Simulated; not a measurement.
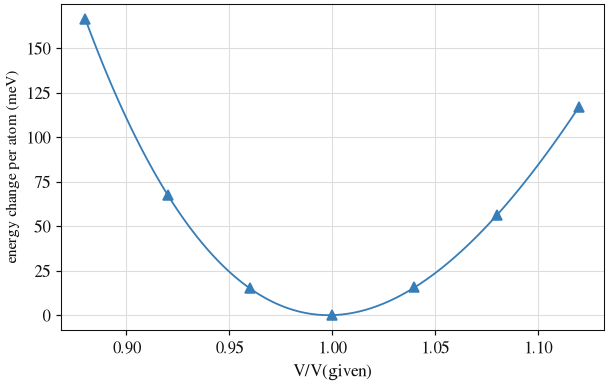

Computed with an electronic-structure code: plane-wave DFT, scalar-relativistic PAW made under PBE with cores redone for the functional, no dispersion; the given relaxed cell is scaled uniformly, energy at zero smearing counts from the unscaled cell, pressure at the given Fermi-Dirac smearing is positive in compression. Level: LDA, no spin polarisation.

- wave cutoff: 420 eV
- smearing width: 0.1 eV
- k mesh: 17×17×4

Cell as given: a = 2.449 Å, b = 2.449 Å, c = 8.589 Å, α = 90.00°, β = 90.00°, γ = 120.00°; 4 atoms.

Caption: Energy change per atom against V/V(given) for Cr, space group P6_3/mmc (No. 194).

V(given) is 11.15 Å³/atom.

A third-order Birch–Murnaghan fit gives V0 = 11.13 Å³/atom, B0 = 275 GPa and B′ = 4.1. The energy change per atom is 166 meV at V/V(given) 0.88 and 117 meV at 1.12; the lowest computed point is at V/V(given) 1.00 (0 meV).

Keep in mind: held non-magnetic: a magnetic state may lie lower.

Timing: 7 timed runs behind this (inputs of 4 atoms) took 3.6 to 5.1 s of wall time each (median 4.4 s), on 2 threads of Intel Xeon Platinum 8375C (Ice Lake). The hosts were shared, so the times are rough. The program was a development build.
